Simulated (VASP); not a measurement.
# A series of single points on AlN

System: AlN (Fm-3m, 2 atoms in the cell).
Method: DFT, PBE, plane waves, PAW (VASP 6.6.1).

The 5 runs differ only in the geometry, by an even scaling of the cell at fixed fractional positions. The structure was built on a prototype by a generator. The geometry comes from this level: r2SCAN (a point of a series of strains).

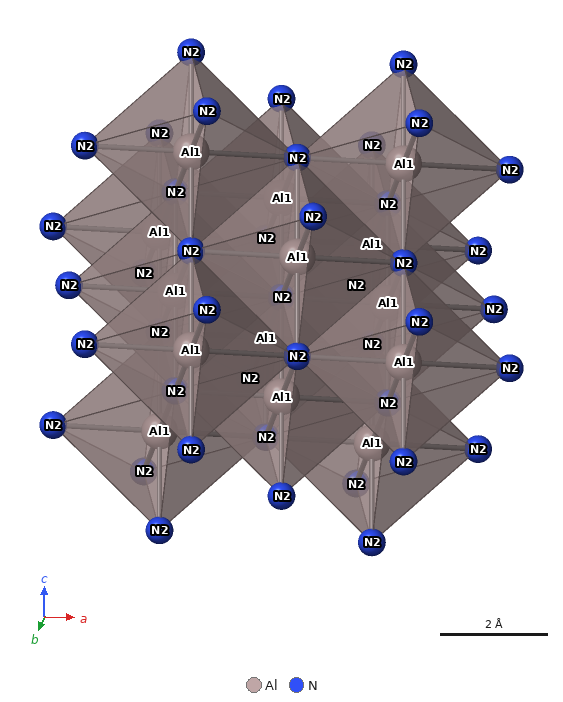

Figure 1. The structure of run 3 (polyhedral view of the cell 4 times as large as that of the calculation, set on its symmetry axes, seen at an oblique angle; polyhedra are completed across the faces of the cell; atoms are numbered from 1 in the order of the input). An atom can appear more than once, as a periodic image.

### INCAR of run 3
```
ENCUT = 520.000000
SIGMA = 0.020000
EDIFF = 1.00e-07
GGA = PE
PREC = Accurate
IBRION = -1
ISIF = 2
ISMEAR = -1
NBANDS = 11
NELM = 120
NSW = 0
LASPH = .TRUE.
LCHARG = .FALSE.
LWAVE = .FALSE.
LREAL = .FALSE.
```

### KPOINTS of run 3
```
KPOINTS created by Atomic Simulation Environment
0
Gamma
10 10 10
0 0 0
```

### KPOINTS_OPT of run 3
```
special points
7
Reciprocal
0.0000000000 0.0000000000 0.0000000000 1
0.5000000000 0.0000000000 0.5000000000 1
0.6250000000 0.2500000000 0.6250000000 1
0.3750000000 0.3750000000 0.7500000000 1
0.5000000000 0.5000000000 0.5000000000 1
0.5000000000 0.2500000000 0.7500000000 1
0.0000000000 0.5000000000 0.5000000000 1
```

### POSCAR of run 3
```
Al N
 1.0000000000000000
     0.0000000000000000    2.0188684521432165    2.0188684521432165
     2.0188684521432165    0.0000000000000000    2.0188684521432165
     2.0188684521432165    2.0188684521432165   -0.0000000000000000
 Al  N
   1   1
Cartesian
  0.0000000000000000 -0.0000000000000000 -0.0000000000000000
  2.0188684521432161  2.0188684521432161  2.0188684521432161
```

Command:
```bash
mpirun -np 1 vasp_std
```

Lattice vectors (Å) and fractional positions of run 3:
```
   0.000000    2.018868    2.018868
   2.018868    0.000000    2.018868
   2.018868    2.018868   -0.000000
Al -0.000000  0.000000  0.000000
N   0.500000  0.500000  0.500000
```

Run 4 differs from it as follows:
```diff
-     0.0000000000000000    2.0188684521432165    2.0188684521432165
-     2.0188684521432165    0.0000000000000000    2.0188684521432165
-     2.0188684521432165    2.0188684521432165   -0.0000000000000000
+     0.0000000000000000    2.0794345057000001    2.0794345057000001
+     2.0794345057000001    0.0000000000000000    2.0794345057000001
+     2.0794345057000001    2.0794345057000001    0.0000000000000000
-  0.0000000000000000 -0.0000000000000000 -0.0000000000000000
-  2.0188684521432161  2.0188684521432161  2.0188684521432161
+  0.0000000000000000  0.0000000000000000  0.0000000000000000
+  2.0794345057000001  2.0794345057000001  2.0794345057000001
```

### Results, with one run withheld

```tsv
run	volume per atom (Å³)	free energy per atom, from the lowest run given (meV)	pressure (GPa)
1	7.510	90.80	36.28
2	7.745	45.95	24.97
3	8.229	0.00	6.13
4	8.992	?	?
5	9.256	51.13	−19.66
```

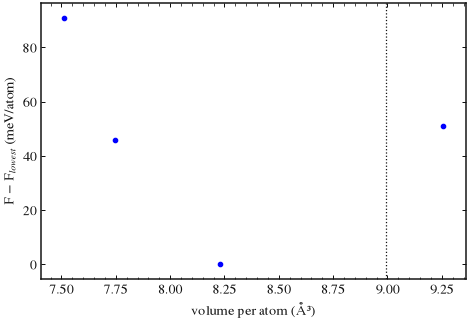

Figure 2. Free energy per atom of the runs given; the dotted line marks run 4.

Fit the runs given and predict run 4.

A quadratic polynomial in V^(−2/3) (the Birch–Murnaghan form), fitted to the 4 runs given, misses them by at most 0.03 meV per atom. With x = V^(−2/3) − 0.24710 Å⁻², it reads F = 4.25 + 2853.8 x + 2.5505e+05 x² (meV per atom). At run 4 it gives 23.05 meV per atom, and the run itself gives 23.02. The slope of the fit gives a pressure −dF/dV of −14.36 GPa there, and the run prints −14.46 GPa. The two needn't agree exactly: the fit is approximate, and the printed stress is taken on a finite basis. The fit has its minimum at 8.426 Å³ per atom, where V d²F/dV² gives 251 GPa: the bulk modulus at this level, since symmetry fixes the shape and the positions.

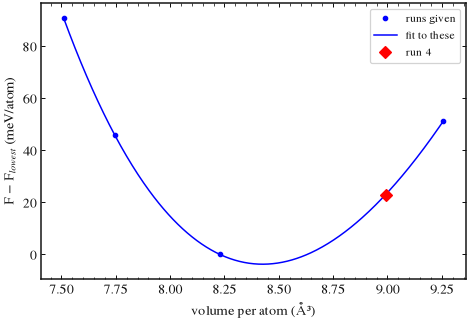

Figure 3. The fit and the withheld run.

### OSZICAR and lines of OUTCAR (run 4)
```
N       E                     dE             d eps       ncg     rms          rms(c)
DAV:   1     0.108839807669E+02    0.10884E+02   -0.39549E+03  1050   0.619E+02
DAV:   2    -0.153944009909E+02   -0.26278E+02   -0.24347E+02  1263   0.136E+02
DAV:   3    -0.161701389953E+02   -0.77574E+00   -0.77358E+00  1236   0.220E+01
DAV:   4    -0.161734717018E+02   -0.33327E-02   -0.33324E-02  1163   0.154E+00
DAV:   5    -0.161734993769E+02   -0.27675E-04   -0.27675E-04  1207   0.139E-01    0.730E+00
DAV:   6    -0.145079235827E+02    0.16656E+01   -0.79661E+00  1136   0.144E+01    0.253E+00
DAV:   7    -0.144995381922E+02    0.83854E-02   -0.13993E-01  1139   0.290E+00    0.170E+00
DAV:   8    -0.144926688882E+02    0.68693E-02   -0.18015E-02  1088   0.117E+00    0.332E-01
DAV:   9    -0.144922954701E+02    0.37342E-03   -0.15962E-03  1178   0.232E-01    0.146E-01
DAV:  10    -0.144923609556E+02   -0.65485E-04   -0.13707E-04  1147   0.884E-02    0.345E-02
DAV:  11    -0.144923567464E+02    0.42091E-05   -0.12026E-05  1220   0.193E-02    0.803E-03
DAV:  12    -0.144923563663E+02    0.38015E-06   -0.54804E-07  1147   0.611E-03    0.104E-03
DAV:  13    -0.144923563110E+02    0.55310E-07   -0.61846E-09   616   0.588E-04
   1 F= -.14492356E+02 E0= -.14492356E+02  d E =-.379036E-11
       N       E                     dE             ncg
DAV:   1     0.655839229509E+03   -0.18686E+04      154
DAV:   2     0.475052698427E+03   -0.18079E+03      203
DAV:   3     0.468105177604E+03   -0.69475E+01      181
DAV:   4     0.468068280656E+03   -0.36897E-01      192
DAV:   5     0.468067903216E+03   -0.37744E-03      181
DAV:   6     0.468067897612E+03   -0.56045E-05      198
DAV:   7     0.468067897522E+03   -0.89443E-07      173
[... from OUTCAR:]
   NELECT =       8.0000    total number of electrons
 E-fermi :   9.3125
  free  energy   TOTEN  =       -14.4923563110 eV
  energy  without entropy=      -14.4923563110  energy(sigma->0) =      -14.49235631
```

Time and hardware: 4 timed runs behind this (PBE single point; inputs of 2 atoms) took 5.5 to 6 s of wall time each, on one MPI rank of Intel Xeon Platinum 8488C. The hosts were shared, so the times are rough.
